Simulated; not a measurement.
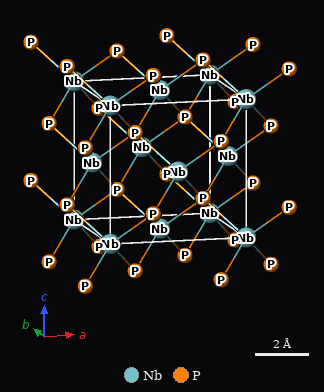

This is the input geometry for a relaxation of solid NbP (built on the zinc blende type) (coarse preliminary run). The picture is a ball-and-stick view of the conventional cell (4 times the calculation's cell), seen slightly off an axis. Lengths and directions refer to the drawn axes.

Level of theory: DFT PBE, scalar-relativistic, plane waves, PAW.

Input file:
```yaml
crystal:
  lattice:
    - [0.0, 2.69251233, 2.69251233]
    - [2.69251233, 0.0, 2.69251233]
    - [2.69251233, 2.69251233, 0.0]
  atoms:
    - { symbol: Nb, position: [0.0, 0.0, 0.0] }
    - { symbol: P, position: [0.25, 0.25, 0.25] }
basis:
  ecutwfc: 420
kpoints:
  mp_grid: { grid: [6, 6, 6] }
hamiltonian:
  xc: pbe
scf:
  occupations: { method: gaussian, width: 0.1 }
output:
  forces: true
  stress: true
  eigenvalues: true
relax:
  adjacent_minimum: "off"
  f_tol: 0.05
  max_steps: 80
  cell: { stress_tol: 0.5 }
```

Command:
```bash
dft run input.yaml --threads 1 --pin off --max-ram 2560MiB --backend cpu --events-out ev --progress --plain --runs-dir out
```

Question: What does the optimiser find from here?

Answer: The energy falls by 95.0 meV per atom in 1 accepted move (2 points after the start). All forces vanish by symmetry, so only the cell relaxes. The pressure goes from 14.83 to −0.05 GPa. At 1 point the geometry stayed and the basis and grid were re-selected for the new cell (energy shift of 0.5 meV per atom at most each time). The atoms keep their places relative to the cell (all moves are under 0.005 Å). Cell: a = b = c 5.385 → 5.585 Å (+3.7 %). Volume +11.6 %. Some distances before and after: Nb1–P2 2.332 → 2.418 Å. The space group stays F-43m (No. 216).

The structure at the end:

```
CELL_PARAMETERS angstrom
0.00000 2.79250 2.79250
2.79250 0.00000 2.79250
2.79250 2.79250 0.00000
ATOMIC_POSITIONS crystal
Nb 0.00000 0.00000 0.00000
P 0.25000 0.25000 0.25000
```

After the run, drawn alike:

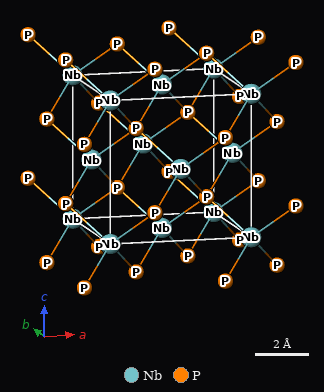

Run time: a run of the PBE cell relaxation behind this (2 atoms in its input) took 4.5 s (wall time) on one thread of Intel Xeon Platinum 8488C (Sapphire Rapids), with a peak memory of 0.37 GiB. The host was shared with other jobs. The program was a development build.
